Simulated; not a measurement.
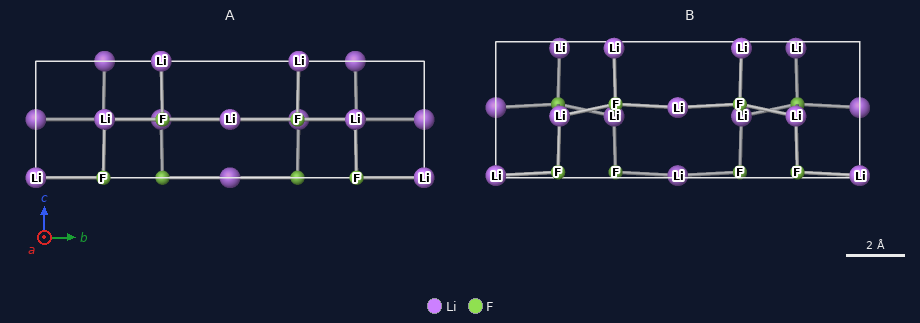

Two geometries of solid Li3F2 (a generated structure, set up in Fmm2), drawn at one scale. One is the start of a relaxation, the other its converged end. A ball-and-stick model of the conventional cell (4 times the calculation's cell), seen along the a axis. Lengths and directions refer to the drawn axes.

Method: DFT PBE, scalar-relativistic, plane waves, PAW. (plane-wave cutoff 420 eV; k-point mesh 12 × 12 × 12; occupations gaussian; smearing width 0.1 eV; no spin polarisation; cell and atoms relaxed; force threshold 0.01 eV/Å; at most 80 steps)

> Which one is relaxed?

Structure A is the relaxed one. After 14 accepted moves (21 points after the start) the energy has fallen by 8.2 meV per atom. Largest force component: 0.0039 eV/Å at the start, 0.0013 eV/Å at the end. The pressure goes from 0.01 to 0.00 GPa. The line search rejected the trial steps at points 11, 15 of the run, counted from 0. At 5 points the geometry stayed and the basis and grid were re-selected for the new cell (energy shift of 1.0 meV per atom at most each time). The largest moves relative to the cell, 0.19 Å, are those of Li atoms. Largest moves by element: Li 0.19 Å, F 0.17 Å. The drawn cell changes as follows: a 3.856 → 4.065 Å (+5.4 %), b 12.687 → 13.539 Å (+6.7 %), c 4.744 → 4.064 Å (−14.3 %); the volume changes by −3.6 %. Some distances before and after: F–Li 2.788 → 2.033 Å, F–Li 2.172 → 2.354 Å, F–Li 1.958 → 2.032 Å, F–Li 1.995 → 2.019 Å. New near contacts form: F–Li (2.79 → 2.03 Å). Among the angles between lasting bonds that change: F–Li–F 155.5° → 177.6°, Li–F–Li 155.5° → 177.6°, F–Li–F 103.6° → 91.2°. The space group (tolerance 0.01 Å) goes from Fmm2 (No. 42) to I4/mmm (No. 139).

The PBE cell relaxation behind this (5 atoms in its input) took 8.9 min (wall time) on one thread of Arm Neoverse V2, with a peak memory of 0.58 GiB. The command was `dft run input.yaml --threads 1 --pin off --max-ram 2560MiB --backend cpu --events-out ev --progress --plain --runs-dir out`. The host was shared, so the time is rough. The program was a development build.
